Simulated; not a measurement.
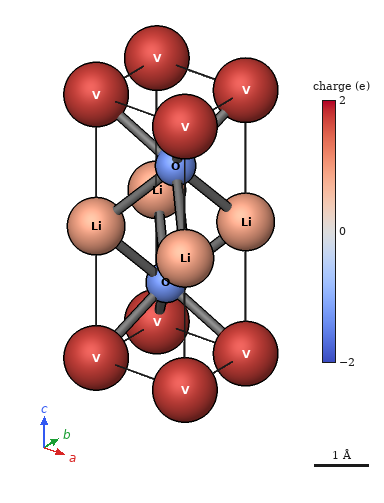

Ball-and-stick representation of a periodic structure, projected slightly off an axis. The simulation cell is outlined; an atom on or near a face, edge or corner is repeated at each equivalent position. The atoms of this LiVO$_{2}$ cell are coloured by their Bader charge.

The numbers come from DFT, PAW plane waves, PBE, using plane-wave cutoff 420 eV, the zone sampled with 9×9×5 points, Fermi-Dirac smearing of 0.1 eV, no spin polarisation.

Q: Summarise the charge transfer.

A: Most positive: V; most negative: O. Charges: about Li +0.9 e; V +1.7 e; O -1.3 e.

The model was built from a generated cell, made by putting these elements into a known structure type (the compound may or may not exist in this form). The atoms were relaxed in a fixed cell with DFT, PAW plane waves, PBE.

Time and hardware: the run behind this (4 atoms in its input) took 12 s (wall time) on 2 threads of Intel Xeon 6975P-C (Granite Rapids). The host was shared, so the time is rough. The program was a development build.
